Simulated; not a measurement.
**TaN: one change and its effect**

System: TaN (R3m, 6 atoms in the cell).
Method of the first run: DFT PBE, scalar-relativistic, plane waves, PAW, no spin polarisation.

The structure was built on a prototype by a generator; it need not be a known phase. Text and figures count atoms from 1; the logs count them from 0 in places.

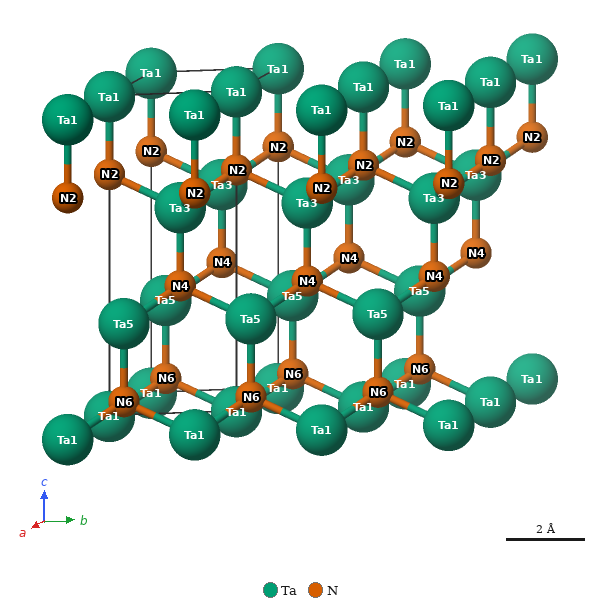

**Figure 1.** The structure (ball-and-stick view of the cell of the calculation, set on other vectors, repeated 2 × 3 × 1, seen slightly off an axis; atoms are numbered from 1 in the order of the input). Near neighbours in the crystal (not all of them lie inside the picture): Ta has 4 N at 2.04 to 2.07 Å; N has 4 Ta at 2.04 to 2.07 Å.

## Input, the first run
```yaml
crystal:
  lattice:
    - [3.3328303849, 0.0, 0.0]
    - [-1.6664151925, 2.8863157799, 0.0]
    - [0.0, 0.0, 8.3852898824]
  atoms:
    - { symbol: Ta, position: [0.0, 0.0, 0.0032170853] }
    - { symbol: "N", position: [0.0, 0.0, 0.2467829147] }
    - { symbol: Ta, position: [0.3333333333, 0.6666666667, 0.3365504187] }
    - { symbol: "N", position: [0.3333333333, 0.6666666667, 0.580116248] }
    - { symbol: Ta, position: [0.6666666667, 0.3333333333, 0.669883752] }
    - { symbol: "N", position: [0.6666666667, 0.3333333333, 0.9134495813] }
basis:
  ecutwfc: 420
kpoints:
  mp_grid: { grid: [30, 30, 12] }
hamiltonian:
  xc: pbe
scf:
  occupations: { method: gaussian, width: 0.1 }
output:
  forces: true
  stress: true
  eigenvalues: true
```

Command:
```bash
dft run input.yaml --threads 1 --pin off --max-ram 2560MiB --backend cpu --events-out ev --progress --plain --runs-dir out
```

Hardware: 1 thread of Intel Xeon (Sapphire Rapids), 16 GiB of memory available, shared host.

## Output, shortened to warnings, some set-up lines, iterations and results (the first run)
```
Basis set: ecut = 420 eV, 1577 PW (Γ), exchange–correlation on 48×48×120 points (8 copies of the dense FFT grid, shifted against one another)
Symmetry: 18 space group operations
k-points: 1012 of 10800 (time reversal used)
Initial density: superposition of atomic densities (neutral atoms: chi_scale 0, normalization atom), corrected by the library's trained network
[...]
SCF iter   1: F=—  HF=-30952.805696 eV  |F-HF|=—  |Δ(HF+E_count)|=         —  Δρ=1.02e-2  dr2=7.61e-2  ethr=1.77e-3  ⟨swp⟩=5.4  Hψ=135195  notcnv=0
SCF iter   2: F=—  HF=-30952.794965 eV  |F-HF|=—  |Δ(HF+E_count)|=   1.07e-2  Δρ=4.55e-3  dr2=1.34e-2  ethr=1.41e-4  ⟨swp⟩=1.5  Hψ=42646  notcnv=0
SCF iter   3: F=—  HF=-30952.793906 eV  |F-HF|=—  |Δ(HF+E_count)|=   1.06e-3  Δρ=1.38e-3  dr2=1.53e-3  ethr=2.48e-5  ⟨swp⟩=2.0  Hψ=41899  notcnv=0  defer=2
SCF iter   4: F=—  HF=-30952.794042 eV  |F-HF|=—  |Δ(HF+E_count)|=   1.36e-4  Δρ=3.00e-4  dr2=8.33e-5  ethr=2.83e-6  ⟨swp⟩=2.0  Hψ=44937  notcnv=0  defer=4
SCF iter   5: F=—  HF=-30952.794136 eV  |F-HF|=—  |Δ(HF+E_count)|=   9.41e-5  Δρ=6.27e-5  dr2=2.84e-6  ethr=1.54e-7  ⟨swp⟩=2.0  Hψ=47005  notcnv=0  defer=5
SCF iter   6: F=-30952.794137 eV  HF=-30952.794137 eV  |F-HF|=1.06e-9  |Δ(HF+E_count)|=   1.12e-6  Δρ=1.06e-5  dr2=8.68e-8  ethr=1.85e-10  ⟨swp⟩=7.3  Hψ=160507  notcnv=0
SCF 1 converged in 6 iterations: F = -30952.794137 eV  dr2 = 8.68e-8
SCF converged after 6 iterations
Free energy (F): -30952.794137 eV
Harris-Foulkes:  -30952.794137 eV  (|F-HF|=1.06e-9)
Internal energy: -30952.772159 eV  (E = F + TS)
E sigma→0 (E₀):  -30952.783148 eV
Entropy (-TS):   -0.021978 eV (-3.663 meV/atom)
Fermi energy:    16.454081 eV
--- Per-component energies (eV) ---
  E_band       = -392.487369
  E_kinetic    = 1490.459534
  E_local      = -2579.148191  (includes V_loc(G=0)·N_el)
  E_nonlocal   = 180.530713
  E_hartree    = 876.394634
  E_xc         = -834.492321
  E_vxc        = -839.744613  (∫ρ·V_xc dr)
  E_paw        = -25572.421063  (= ΣΔE_a)
  E_vpaw       = -397.377902  (= ΣTr[D̂ρ^β])
  E_aug_tail   = 0.000735  (compensation charges beyond the density's cutoff)
  E_ewald      = -4514.096199
  E_smearing   = -0.021978  (= −TS)
  E_closure    = 0.000000  (closes the sum)
  Σ components = -30952.794137   (vs F -30952.794137, Δ=0.00e0)
--- Forces (eV/Å), atoms counted from 1 ---
  atom   1  Ta     0.00000000     0.00000000    -0.01907267
  atom   2  N     -0.00000000    -0.00000000     0.01905580
  atom   3  Ta     0.00000000     0.00000000    -0.01907267
  atom   4  N     -0.00000000    -0.00000000     0.01905580
  atom   5  Ta     0.00000000     0.00000000    -0.01907267
  atom   6  N     -0.00000000    -0.00000000     0.01905580
  max |Σ_I F_I| component: 5.06e-5 eV/Å
--- Stress (GPa, compression-positive) ---
        0.026868       0.000000       0.000000
        0.000000       0.026868       0.000000
       -0.000000       0.000000      -0.042684
  P = ⅓ Tr σ = 0.0037 GPa (0.037 kbar)
```

The input of the second run differs as follows (lines with − go, lines with + come):
```diff
+  mixing: { algorithm: broyden, beta: 0.2, ndim: 2 }
```

What does this change do to the results?

Both reach the same energy, so the change doesn't alter the result. The SCF takes 12 iterations against 6. On the same kind of shared host the second run took about 1.4 times as long.

## Output, shortened to warnings, some set-up lines, iterations and results (the second run)
```
Basis set: ecut = 420 eV, 1577 PW (Γ), exchange–correlation on 48×48×120 points (8 copies of the dense FFT grid, shifted against one another)
Symmetry: 18 space group operations
k-points: 1012 of 10800 (time reversal used)
Initial density: superposition of atomic densities (neutral atoms: chi_scale 0, normalization atom), corrected by the library's trained network
[...]
SCF iter   1: F=—  HF=-30952.805762 eV  |F-HF|=—  |Δ(HF+E_count)|=         —  Δρ=1.02e-2  dr2=7.61e-2  ethr=1.77e-3  ⟨swp⟩=5.4  Hψ=135195  notcnv=0
SCF iter   2: F=—  HF=-30952.797723 eV  |F-HF|=—  |Δ(HF+E_count)|=   8.04e-3  Δρ=7.06e-3  dr2=3.30e-2  ethr=1.41e-4  ⟨swp⟩=1.0  Hψ=41495  notcnv=0  κ⁻¹=1.0e0(r=1)
SCF iter   3: F=—  HF=-30952.793564 eV  |F-HF|=—  |Δ(HF+E_count)|=   4.16e-3  Δρ=3.33e-3  dr2=5.51e-3  ethr=6.11e-5  ⟨swp⟩=2.0  Hψ=43750  notcnv=0  defer=6  κ⁻¹=2.1e-3(r=2)
SCF iter   4: F=—  HF=-30952.794760 eV  |F-HF|=—  |Δ(HF+E_count)|=   1.20e-3  Δρ=2.19e-3  dr2=3.69e-3  ethr=1.02e-5  ⟨swp⟩=2.7  Hψ=58298  notcnv=0  defer=20  κ⁻¹=9.0e-2(r=2)
SCF iter   5: F=—  HF=-30952.794017 eV  |F-HF|=—  |Δ(HF+E_count)|=   7.43e-4  Δρ=6.04e-4  dr2=1.73e-4  ethr=6.84e-6  ⟨swp⟩=2.0  Hψ=46804  notcnv=0  defer=15  κ⁻¹=1.1e-1(r=2)
SCF iter   6: F=—  HF=-30952.794051 eV  |F-HF|=—  |Δ(HF+E_count)|=   3.33e-5  Δρ=5.26e-4  dr2=1.33e-4  ethr=3.21e-7  ⟨swp⟩=1.0  Hψ=32754  notcnv=0  defer=15  κ⁻¹=8.2e-4(r=2)
SCF iter   7: F=—  HF=-30952.794137 eV  |F-HF|=—  |Δ(HF+E_count)|=   8.63e-5  Δρ=1.20e-4  dr2=5.45e-6  ethr=2.46e-7  ⟨swp⟩=2.0  Hψ=46058  notcnv=0  defer=14  κ⁻¹=2.8e-4(r=2)
SCF iter   8: F=—  HF=-30952.794135 eV  |F-HF|=—  |Δ(HF+E_count)|=   1.94e-6  Δρ=8.91e-5  dr2=3.25e-6  ethr=1.01e-8  ⟨swp⟩=1.0  Hψ=32909  notcnv=0  defer=17  κ⁻¹=3.0e-3(r=2)
SCF iter   9: F=—  HF=-30952.794137 eV  |F-HF|=—  |Δ(HF+E_count)|=   2.35e-6  Δρ=2.53e-5  dr2=4.91e-7  ethr=6.03e-9  ⟨swp⟩=2.1  Hψ=59446  notcnv=0  defer=18  κ⁻¹=1.1e-2(r=2)
SCF iter  10: F=—  HF=-30952.794137 eV  |F-HF|=—  |Δ(HF+E_count)|=   1.01e-7  Δρ=1.63e-5  dr2=1.78e-7  ethr=9.09e-10  ⟨swp⟩=2.1  Hψ=41516  notcnv=0  defer=18  κ⁻¹=7.9e-2(r=2)
SCF iter  11: F=—  HF=-30952.794137 eV  |F-HF|=—  |Δ(HF+E_count)|=   1.15e-8  Δρ=1.34e-5  dr2=1.30e-7  ethr=1.85e-10  ⟨swp⟩=6.9  Hψ=108369  notcnv=0  κ⁻¹=2.2e-2(r=2)
SCF iter  12: F=-30952.794137 eV  HF=-30952.794137 eV  |F-HF|=1.50e-8  |Δ(HF+E_count)|=   5.30e-8  Δρ=8.00e-6  dr2=6.33e-8  ethr=1.85e-10  ⟨swp⟩=4.0  Hψ=107292  notcnv=0
SCF 1 converged in 12 iterations: F = -30952.794137 eV  dr2 = 6.33e-8
SCF converged after 12 iterations
Stability not checked: this state was not tested for a lower state beside it, because the mixer in use, unlike msr1, does not test its closes by its own steps (another_mixer; see scf.mixing.algorithm and scf.lower_state_search)
Free energy (F): -30952.794137 eV
Harris-Foulkes:  -30952.794137 eV  (|F-HF|=1.50e-8)
Internal energy: -30952.772159 eV  (E = F + TS)
E sigma→0 (E₀):  -30952.783148 eV
Entropy (-TS):   -0.021978 eV (-3.663 meV/atom)
Fermi energy:    16.454031 eV
--- Per-component energies (eV) ---
  E_band       = -392.491883
  E_kinetic    = 1490.461779
  E_local      = -2579.152706  (includes V_loc(G=0)·N_el)
  E_nonlocal   = 180.531024
  E_hartree    = 876.397487
  E_xc         = -834.492762
  E_vxc        = -839.745104  (∫ρ·V_xc dr)
  E_paw        = -25572.421516  (= ΣΔE_a)
  E_vpaw       = -397.378467  (= ΣTr[D̂ρ^β])
  E_aug_tail   = 0.000735  (compensation charges beyond the density's cutoff)
  E_ewald      = -4514.096199
  E_smearing   = -0.021978  (= −TS)
  E_closure    = 0.000000  (closes the sum)
  Σ components = -30952.794137   (vs F -30952.794137, Δ=0.00e0)
--- Forces (eV/Å), atoms counted from 1 ---
  atom   1  Ta     0.00000000     0.00000000    -0.01908142
  atom   2  N     -0.00000000    -0.00000000     0.01907281
  atom   3  Ta     0.00000000     0.00000000    -0.01908142
  atom   4  N     -0.00000000    -0.00000000     0.01907281
  atom   5  Ta     0.00000000     0.00000000    -0.01908142
  atom   6  N     -0.00000000    -0.00000000     0.01907281
  max |Σ_I F_I| component: 2.58e-5 eV/Å
--- Stress (GPa, compression-positive) ---
        0.026765       0.000000       0.000000
        0.000000       0.026765       0.000000
        0.000000       0.000000      -0.042337
  P = ⅓ Tr σ = 0.0037 GPa (0.037 kbar)
```

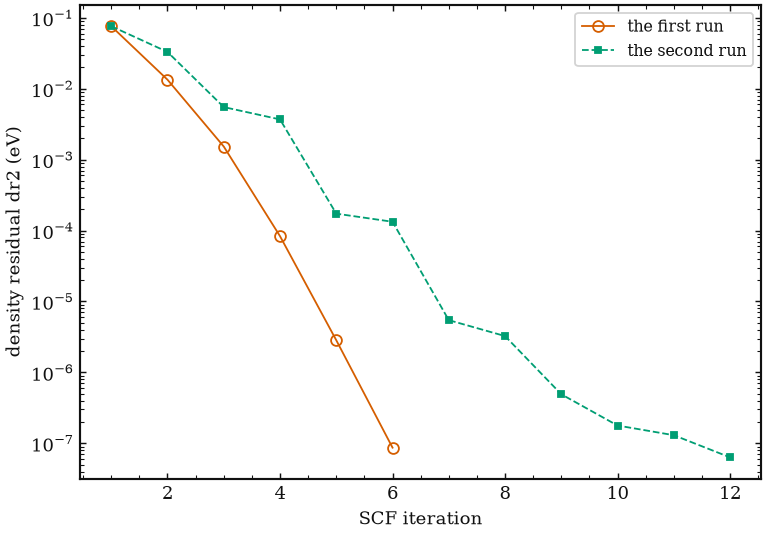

**Figure 2.** Convergence of the two runs: density residual dr2 against the SCF iteration. The first run takes 6 iterations in all, and the second run takes 12.

## The two runs side by side

```tsv
quantity	the first run	the second run
outcome	converged	converged
free energy per atom (eV)	−5158.7990	−5158.7990
energy per atom, smearing taken to zero (eV)	−5158.7972	−5158.7972
gap on the mesh (eV)	0.00	0.00
pressure (GPa)	0.00	0.00
largest force (eV/Å)	0.019	0.019
SCF iterations	6	12
irreducible k-points	1012	1012
plane waves at Γ	1577	1577
wall time (shared host)	2.1 min	3 min
```

For both runs: Spin–orbit coupling is left out, which matters for Ta.
